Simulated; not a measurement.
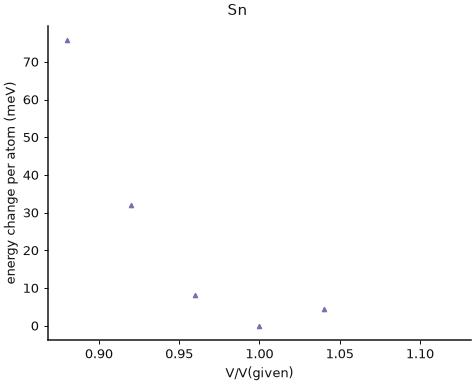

The plot gives the computed energy change per atom against V/V(given) for Sn, space group P6_3/mmc (No. 194).

The given structure:
```xyz
4
Lattice="3.4143 0.0000 0.0000 -1.7071 2.9569 0.0000 0.0000 0.0000 11.2723" Properties=species:S:1:pos:R:3 pbc="T T T"
Sn    0.0000    0.0000    0.0000
Sn    0.0000    0.0000    5.6361
Sn    0.0000    1.9712    2.8181
Sn    1.7071    0.9856    8.4542
```

Method: plane-wave DFT, scalar-relativistic PAW made under PBE with cores redone for the functional, no dispersion; the given relaxed cell is scaled uniformly, energy at zero smearing counts from the unscaled cell, pressure at the given Fermi-Dirac smearing is positive in compression. Level: revPBE, no spin polarisation.

- wave cutoff: 420 eV
- smearing width: 0.1 eV
- k mesh: 12×12×4

V(given) is 28.45 Å³/atom.

The points at V/V(given) 1.08 and 1.12 are left out of the plot. What values does the calculation give there?

```csv
V/V(given),energy change per atom (meV)
1.08,18.94
1.12,41.63
```

Time and hardware: 7 timed runs behind this (revPBE equation of state; inputs of 4 atoms) took 2.9 to 4.1 s of wall time each (median 3.4 s), on 2 threads (processor not recorded). The program was a development build.
